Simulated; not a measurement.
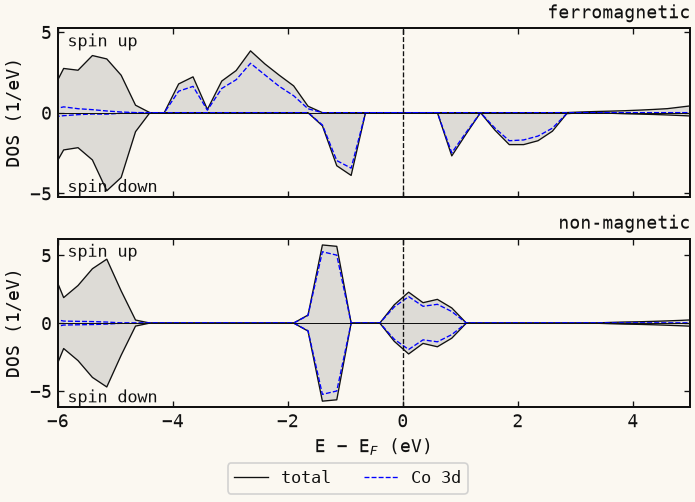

Spin-resolved densities of states of RbCoF$_{3}$, space group P1, 5 atoms in the cell, a cell with substituted atoms, in two magnetic states on the same cell (spin down negative; each from its own Fermi level; a run without spin polarisation is drawn as two equal halves). Level of theory: DFT with r2SCAN, PAW plane waves, spin-polarised, 5×5×5 k mesh.

How does the magnetic order change the electronic structure?

Ferromagnetic: net moment 3.0 μB, local moments 3.0 μB in all, gap 1.52 eV; non-magnetic: metal.

Which of these states is lowest in energy?

The ferromagnetic one; the non-magnetic state lies 343 meV an atom higher. Other orders weren't compared here.

The structure was built from a prototype or by substitution, so it need not be a known phase.

Time and hardware: of two timed runs behind this (inputs of 5 atoms), the shorter took 45 s of wall time and the longer 74 s, on one thread (processor not recorded). The program was a development build.
